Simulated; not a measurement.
# Density-of-states calculation of ThSb2 (part 1 of 2)

- system: ThSb2 (6 atoms in the cell)
- method: DFT PBE+U by linear response, scalar-relativistic, plane waves, PAW, no spin polarisation

It belongs to a series of runs on one base structure; here: U by self-consistent. Figures and captions count atoms from 1; the log counts them from 0 in places.

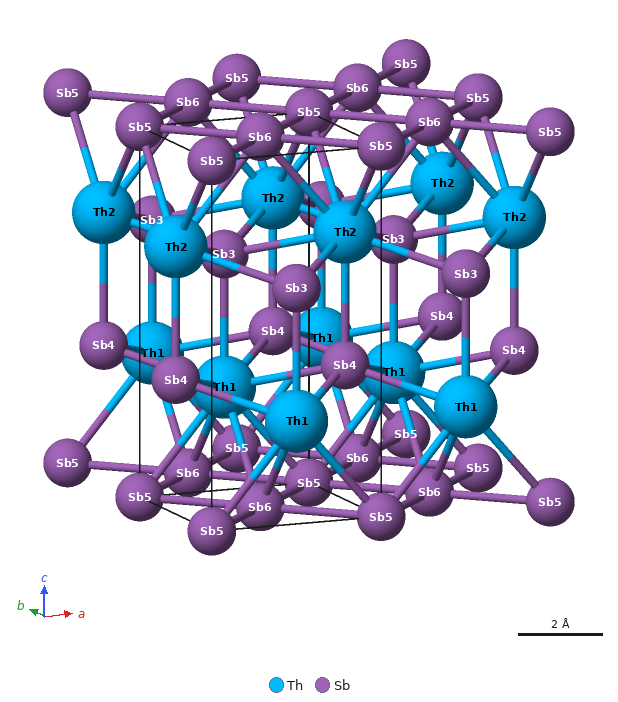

Figure 1. The structure (ball-and-stick view of the cell of the calculation, repeated 2 × 2 × 1, seen slightly off an axis; atoms are numbered from 1 in the order of the input). Near neighbours in the crystal (not all of them lie inside the picture): Th has 9 Sb at 3.20 to 3.33 Å; Sb has 5 Th at 3.20 to 3.24 Å; Sb has 4 Sb at 3.10 Å and 4 Th at 3.33 Å.

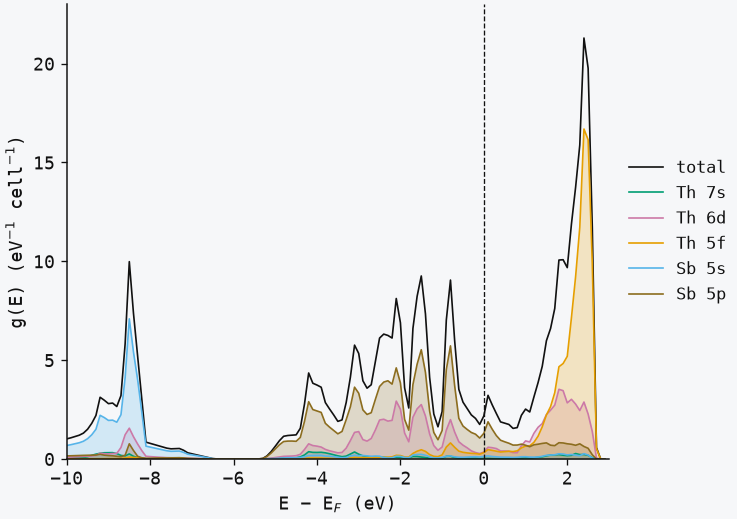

Figure 2. Density of states (projected on Löwdin-orthogonalised atomic shells), with energies from the Fermi level. There are states at the Fermi level: a metal at this level of theory.

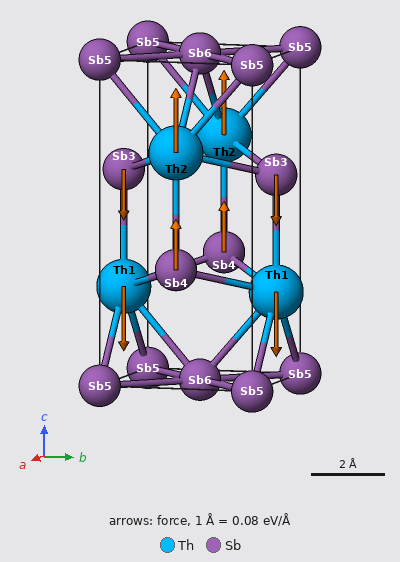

Figure 3. Forces on the atoms as orange arrows (ball-and-stick view of the cell of the calculation, seen slightly off an axis; atoms are numbered from 1 in the order of the input). The largest act on Th1, Th2 (0.14 eV/Å); Sb3, Sb4 (0.11 eV/Å). The geometry is not a stationary point of this energy.

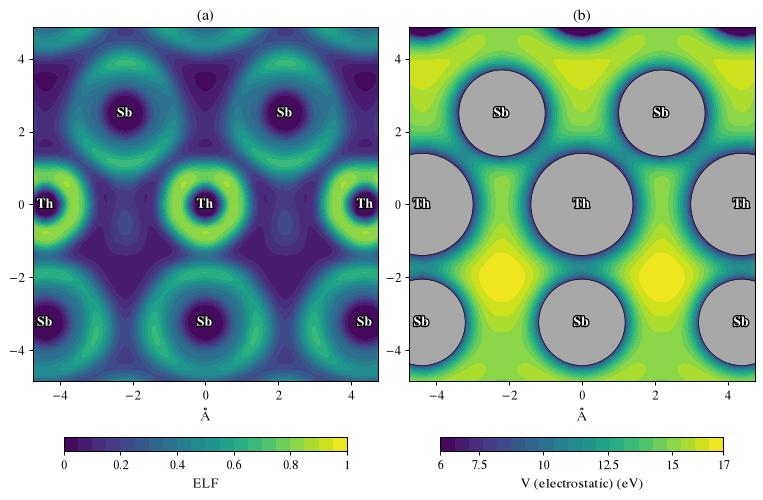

Figure 4. (a) electron localisation function; (b) electrostatic potential energy of an electron on the (010) plane of the conventional cell. Grey discs, where drawn, cover atomic cores. Th–Sb (3.24 Å): the ELF peaks at about 0.65 in the valence shell of Sb, 1.3 Å from its nucleus, and drops to about 0.35 between the two atoms; no shared electron pair. Th–Sb (3.33 Å): the ELF peaks at about 0.60 in the valence shell of Sb, 1.3 Å from its nucleus, and drops to about 0.25 between the two atoms; no shared electron pair. The strong features right at Th lie inside the PAW spheres (semicore, d or f shells) and say nothing about bonding. Outside the cores the potential energy rises away from the atoms and is highest about 2.5 Å from the nearest atoms; outside the discs it spans about 10 eV, and its zero is arbitrary. In a PAW calculation such maps are meaningful between the atoms, not at the nuclei.

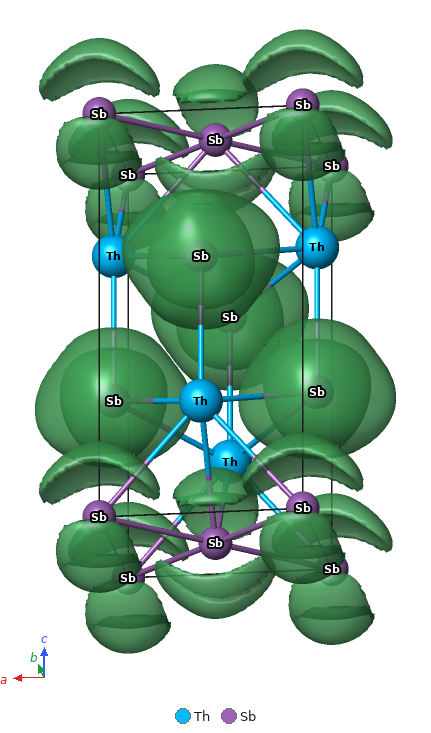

Figure 5. Isosurface of the ELF at 0.5 (green), seen at an oblique angle. Only the valence region is drawn (cores and ρ < 0.01 e/Å³ removed). Sticks mark near contacts. The outline is the cell set on symmetry axes. Profiles from the grid: Sb–Sb (3.10 Å): the ELF is about 0.45 at the midpoint; no localised pair between them. Th–Sb (3.20 Å): the ELF peaks at about 0.60 in the valence shell of Sb, 1.3 Å from its nucleus, and drops to about 0.30 between the two atoms; no localised pair between them.

The input that produced these results follows, with the program's output.

**Input file**
```yaml
crystal:
  lattice:
    - [4.3893744252, 0.0, 0.0]
    - [0.0, 4.3893744252, 0.0]
    - [0.0, 0.0, 9.0206123155]
  atoms:
    - { symbol: Th, position: [0.5, 0.0, 0.2774785196] }
    - { symbol: Th, position: [0.0, 0.5, 0.7225214804] }
    - { symbol: Sb, position: [0.5, 0.0, 0.6366286403] }
    - { symbol: Sb, position: [0.0, 0.5, 0.3633713597] }
    - { symbol: Sb, position: [0.0, 0.0, 0.0] }
    - { symbol: Sb, position: [0.5, 0.5, 0.0] }
basis:
  ecutwfc: 420
  ecutrho_ratio: 4
kpoints:
  mp_grid: { grid: [6, 6, 4] }
hamiltonian:
  xc: pbe
  hubbard:
    sites: [{ species: Th, l: f, u_eff: self-consistent }]
    lr: { qmesh: [2, 2, 1], max_cycles: 8 }
scf:
  occupations: { method: gaussian, width: 0.05 }
output:
  forces: true
  stress: true
  eigenvalues: true
  populations: true
  hubbard: { sites: [{ species: Th, l: f }] }
  dos: { projected: true, de: 0.02 }
  write_density: true
  write_potential: true
  elf: true
  volumetric_format: npy
```

Command:
```bash
dft run input.yaml --threads 8 --pin off --max-ram 12288MiB --backend cpu --events-out ev --progress --plain --runs-dir out
```

**Output**
```
Warning: output.stress: scf.convergence.dr2_threshold = 1e-7 eV (the SCF's general default) is looser than the 6e-10 eV advised for a printed stress (1e-10 eV for each atom of the cell: 6). What an SCF threshold leaves in a stress goes as its square root, and in the free energy as the threshold itself, and one threshold admits the most on a small cell: of the crystals measured, under no hybrid functional and no lock of the moments, on runs that ended without the residual-converged pass, on stresses that held no estimate of that error, the worst erred by over 100 MPa in a component at 1e-7 eV an atom and by under 5 at 1e-10. Set scf.convergence.dr2_threshold to 6e-10 eV or tighter. The threshold is an SCF's pass mark: one that does not reach it within its budget of iterations ends unconverged, or closes short of it on a stop that the run arms, and scf.convergence.dr2_threshold's page says what that costs each kind of run
Th: projections on atomic orbitals take those of the free atom [Xe 4f14 5d10] 5f0 6s2 6p6 6d2 7s2, of charge +0.00 (hamiltonian.pseudopotentials.projection_atoms); the dataset's partial waves leave at most 9.8e-5 of an orbital's norm unspanned inside its sphere
Sb: projections on atomic orbitals take those of the free atom [Kr] 4d10 5s2 5p3, of charge +0.00 (hamiltonian.pseudopotentials.projection_atoms); the dataset's partial waves leave at most 3.6e-6 of an orbital's norm unspanned inside its sphere
Engine: dft, aarch64-unknown-linux-gnu
Pseudopotentials: kind: paw
Pseudopotential: Th, paw, valence charge 12, recommended cutoff 420 eV (normal), Th.paw
Pseudopotential: Sb, paw, valence charge 15, recommended cutoff 420 eV (normal), Sb.paw
Functional definition: PBE
  parameter kappa = 0.804
  parameter beta = 0.06672455060314922
  exchange = pbe_x(kappa = kappa, mu = beta*pi^2/3)
  correlation = pbe_c(beta = beta)
davidson cushion auto → on  (block headroom 9 < Hubbard manifold empty extent 14; pin scf.eigensolver.cushion to override)
LR-U cycle 1: input U_eff = [0.000, 0.000] eV
Crystal: 6 atoms, lattice volume = 173.797 Å³
Basis set: ecut = 420 eV, 3439 PW (Γ), exchange–correlation on 60×60×128 points (8 copies of the dense FFT grid, shifted against one another)
Bands: 51, of which v1, the nominal top of the filled ones, is band 42 counted from 1 (41 counted from 0)
Symmetry: 16 space group operations
Space group: P4/nmm (ITA 129), of the structure as read, at distance tolerance 5.6e-5 Å
k-points: 30 of 144
Non-local potential: Th, projectors of the file, l = 0: 3, l = 1: 2, l = 2: 2, l = 3: 3
Non-local potential: Sb, projectors of the file, l = 0: 2, l = 1: 2, l = 2: 2, l = 3: 2
PAW form: soft (Blöchl's): semilocal exchange-correlation on the pseudo side does not see the compensation charge
PAW one-centre angular grid: Th, 590 points (default); XC on 64 Gauss nodes
PAW one-centre angular grid: Sb, 590 points (default); XC on 64 Gauss nodes
Initial density: superposition of atomic densities (chi_scale 0.1, normalization cell, long waves of neutral atoms under a Hubbard term (reshape's long-wave potential 0.12 eV rms, cloud 3.45 Å wide))
Initial wavefunctions: pseudopotential atomic-orbital guess
Functional: x = pbe(κ = 0.804, μ = 0.2195149727645171), c = pbe(β = 0.06672455060314922)
iter 1 solved again at ethr=1.32e-2 eV; its pass at ethr=1.00e-1 eV (dr2=1.11e1 eV) is discarded
SCF iter   1: F=—  HF=-52411.786558 eV  |F-HF|=—  |Δ(HF+E_count)|=         —  Δρ=3.53e-2  dr2=1.09e1  ethr=1.32e-2  ⟨swp⟩=2.8  Hψ=7821  notcnv=0
preconditioner: auto → Resta (q_TF=auto, 2.417 Å⁻¹)  ε∞=10.0  [insulator: Δε(μ)=0.067 eV  Ē_g=4.980 eV  σ=0.050 eV  W_gap=0.65  n_scr=38 (ndim 8)  ℏωp=14.9 eV  f_vac=0.000  D(μ)=2.24/eV (n_scr^D=8)  ε∞_Penn≈10.0]
SCF iter   2: F=—  HF=-52410.077195 eV  |F-HF|=—  |Δ(HF+E_count)|=    1.71e0  Δρ=1.77e-2  dr2=1.92e0  ethr=1.30e-2  ⟨swp⟩=3.8  Hψ=3649  notcnv=0
iter 3 solved again at ethr=1.36e-4 eV; its pass at ethr=2.28e-3 eV (dr2=1.14e-1 eV) is discarded
SCF iter   3: F=—  HF=-52409.884125 eV  |F-HF|=—  |Δ(HF+E_count)|=   1.93e-1  Δρ=5.44e-3  dr2=1.17e-1  ethr=1.36e-4  ⟨swp⟩=3.8  Hψ=8037  notcnv=0
SCF iter   4: F=—  HF=-52409.872300 eV  |F-HF|=—  |Δ(HF+E_count)|=   1.18e-2  Δρ=2.58e-3  dr2=3.12e-2  ethr=1.36e-4  ⟨swp⟩=4.5  Hψ=3939  notcnv=0  defer=1
SCF iter   5: F=—  HF=-52409.870154 eV  |F-HF|=—  |Δ(HF+E_count)|=   2.15e-3  Δρ=7.34e-4  dr2=1.72e-3  ethr=3.71e-5  ⟨swp⟩=3.4  Hψ=3797  notcnv=0  defer=2
SCF iter   6: F=—  HF=-52409.870381 eV  |F-HF|=—  |Δ(HF+E_count)|=   2.28e-4  Δρ=3.55e-4  dr2=4.50e-4  ethr=2.05e-6  ⟨swp⟩=4.3  Hψ=4311  notcnv=0
SCF iter   7: F=—  HF=-52409.870353 eV  |F-HF|=—  |Δ(HF+E_count)|=   2.85e-5  Δρ=1.49e-4  dr2=4.64e-5  ethr=5.36e-7  ⟨swp⟩=3.8  Hψ=3828  notcnv=0
SCF iter   8: F=—  HF=-52409.870345 eV  |F-HF|=—  |Δ(HF+E_count)|=   7.99e-6  Δρ=5.25e-5  dr2=5.98e-6  ethr=5.52e-8  ⟨swp⟩=3.4  Hψ=3980  notcnv=0
SCF iter   9: F=—  HF=-52409.870345 eV  |F-HF|=—  |Δ(HF+E_count)|=   2.09e-7  Δρ=1.54e-5  dr2=2.54e-6  ethr=7.12e-9  ⟨swp⟩=4.2  Hψ=4006  notcnv=0
SCF iter  10: F=—  HF=-52409.870345 eV  |F-HF|=—  |Δ(HF+E_count)|=   1.94e-7  Δρ=6.01e-6  dr2=8.36e-8  ethr=3.02e-9  ⟨swp⟩=3.3  Hψ=3337  notcnv=0
SCF iter  11: F=—  HF=-52409.870345 eV  |F-HF|=—  |Δ(HF+E_count)|=   1.91e-9  Δρ=1.14e-6  dr2=3.49e-9  ethr=9.95e-11  ⟨swp⟩=4.7  Hψ=4837  notcnv=0
SCF iter  12: F=—  HF=-52409.870345 eV  |F-HF|=—  |Δ(HF+E_count)|=  5.97e-10  Δρ=2.72e-7  dr2=2.75e-10  ethr=4.15e-12  ⟨swp⟩=3.7  Hψ=3976  notcnv=0
SCF iter  13: F=—  HF=-52409.870345 eV  |F-HF|=—  |Δ(HF+E_count)|=    0.00e0  Δρ=6.83e-8  dr2=2.46e-11  ethr=1.00e-12  ⟨swp⟩=3.3  Hψ=3246  notcnv=0
SCF iter  14: F=-52409.870345 eV  HF=-52409.870345 eV  |F-HF|=1.46e-11  |Δ(HF+E_count)|=  1.46e-11  Δρ=2.90e-8  dr2=1.60e-12  ethr=1.00e-12  ⟨swp⟩=2.0  Hψ=3127  notcnv=0
SCF 1 converged in 14 iterations: F = -52409.870345 eV  dr2 = 1.60e-12
  greatest PAW one-centre occupation: 0.996 electrons in one spin orbital (limit 2), on the Sb atom at site 5 (counted from 0), in its partial waves of l = 2
NSCF: frozen V_eff on 30 k-points
NSCF: frozen V_eff on 96 k-points
DFPT response loops at q = (0, -0.5, 0) (fractional): preconditioner auto → Kerker (q_TF=auto, 2.417 Å⁻¹) (partly filled bands, converged f_vac=0.000); β = 1.00, the filter's whole step (`scf.mixing.beta` (0.50) is not read by the response loops under this deck's `scf.mixing.preconditioner`; to damp them name `kerker` or `kerker_dos`, under which they read `scf.mixing.beta`, and type it under 1.00, their step now; both keys bind the ground state too); Broyden in place of MSR1
NSCF: frozen V_eff on 30 k-points
DFPT response loops at q = (0, 0, 0) (fractional): mixed as the last ones told, above
NSCF: frozen V_eff on 60 k-points
DFPT response loops at q = (-0.5, -0.5, 0) (fractional): mixed as the last ones told, above
LR-U cycle 1: largest |computed − input| of the U and V asked for = 2.1605 eV
LR-U cycle 2: input U_eff = [2.161, 2.161] eV
Initial density: handed on by an earlier stage of this run
Initial wavefunctions: pseudopotential atomic-orbital guess (no wavefunctions were taken with the density)
iter 1 solved again at ethr=2.25e-4 eV; its pass at ethr=1.00e-1 eV (dr2=1.89e-1 eV) is discarded
SCF iter   1: F=—  HF=-52408.883925 eV  |F-HF|=—  |Δ(HF+E_count)|=         —  Δρ=6.69e-3  dr2=1.83e-1  ethr=2.25e-4  ⟨swp⟩=8.0  Hψ=10896  notcnv=0
preconditioner: auto → Kerker (q_TF=auto, 2.417 Å⁻¹)  [metal: Δε(μ)=0.018 eV  Ē_g=6.275 eV  σ=0.050 eV  W_gap=0.20  n_scr=38 (ndim 8)  ℏωp=14.9 eV  f_vac=0.000  D(μ)=4.44/eV (n_scr^D=38)]
SCF iter   2: F=—  HF=-52408.851836 eV  |F-HF|=—  |Δ(HF+E_count)|=   3.21e-2  Δρ=3.90e-3  dr2=6.65e-2  ethr=2.17e-4  ⟨swp⟩=4.6  Hψ=3759  notcnv=0  defer=28
iter 3 solved again at ethr=1.92e-6 eV; its pass at ethr=7.92e-5 eV (dr2=1.61e-3 eV) is discarded
SCF iter   3: F=—  HF=-52408.835489 eV  |F-HF|=—  |Δ(HF+E_count)|=   1.63e-2  Δρ=7.80e-4  dr2=1.61e-3  ethr=1.92e-6  ⟨swp⟩=3.8  Hψ=8240  notcnv=0
SCF iter   4: F=—  HF=-52408.835213 eV  |F-HF|=—  |Δ(HF+E_count)|=   2.76e-4  Δρ=1.95e-4  dr2=1.25e-4  ethr=1.91e-6  ⟨swp⟩=4.3  Hψ=3996  notcnv=0
SCF iter   5: F=—  HF=-52408.835197 eV  |F-HF|=—  |Δ(HF+E_count)|=   1.57e-5  Δρ=6.66e-5  dr2=2.08e-5  ethr=1.49e-7  ⟨swp⟩=3.6  Hψ=3572  notcnv=0
SCF iter   6: F=—  HF=-52408.835194 eV  |F-HF|=—  |Δ(HF+E_count)|=   2.89e-6  Δρ=2.56e-5  dr2=1.60e-6  ethr=2.47e-8  ⟨swp⟩=4.3  Hψ=3652  notcnv=0
SCF iter   7: F=—  HF=-52408.835194 eV  |F-HF|=—  |Δ(HF+E_count)|=   1.27e-7  Δρ=9.86e-6  dr2=3.78e-7  ethr=1.90e-9  ⟨swp⟩=4.0  Hψ=4499  notcnv=0
SCF iter   8: F=—  HF=-52408.835194 eV  |F-HF|=—  |Δ(HF+E_count)|=   4.53e-8  Δρ=1.95e-6  dr2=1.08e-8  ethr=4.50e-10  ⟨swp⟩=4.5  Hψ=3690  notcnv=0
SCF iter   9: F=—  HF=-52408.835194 eV  |F-HF|=—  |Δ(HF+E_count)|=   6.73e-9  Δρ=8.47e-7  dr2=2.19e-9  ethr=1.28e-11  ⟨swp⟩=4.2  Hψ=4694  notcnv=0
SCF iter  10: F=—  HF=-52408.835194 eV  |F-HF|=—  |Δ(HF+E_count)|=  1.67e-10  Δρ=1.90e-7  dr2=8.34e-11  ethr=2.61e-12  ⟨swp⟩=4.0  Hψ=3795  notcnv=0
SCF iter  11: F=—  HF=-52408.835194 eV  |F-HF|=—  |Δ(HF+E_count)|=  2.18e-11  Δρ=7.16e-8  dr2=1.20e-11  ethr=1.00e-12  ⟨swp⟩=2.3  Hψ=3138  notcnv=0
SCF iter  12: F=-52408.835194 eV  HF=-52408.835194 eV  |F-HF|=2.18e-11  |Δ(HF+E_count)|=    0.00e0  Δρ=3.98e-8  dr2=3.98e-12  ethr=1.00e-12  ⟨swp⟩=2.0  Hψ=3128  notcnv=0
SCF 2 converged in 12 iterations: F = -52408.835194 eV  dr2 = 3.98e-12
NSCF: frozen V_eff on 30 k-points
NSCF: frozen V_eff on 96 k-points
DFPT response loops at q = (0, -0.5, 0) (fractional): mixed as the last ones told, above
NSCF: frozen V_eff on 30 k-points
DFPT response loops at q = (0, 0, 0) (fractional): mixed as the last ones told, above
NSCF: frozen V_eff on 60 k-points
DFPT response loops at q = (-0.5, -0.5, 0) (fractional): mixed as the last ones told, above
LR-U cycle 2: largest |computed − input| of the U and V asked for = 0.2746 eV
LR-U cycle 3: input U_eff = [1.886, 1.886] eV
iter 1 solved again at ethr=2.34e-6 eV; its pass at ethr=1.00e-1 eV (dr2=1.97e-3 eV) is discarded
```

The run behind this (6 atoms in its input) took 2.2 min (wall time) on 8 threads of Arm Neoverse V2, with a peak memory of 1.8 GiB. The host was shared with other jobs. The program was a development build.
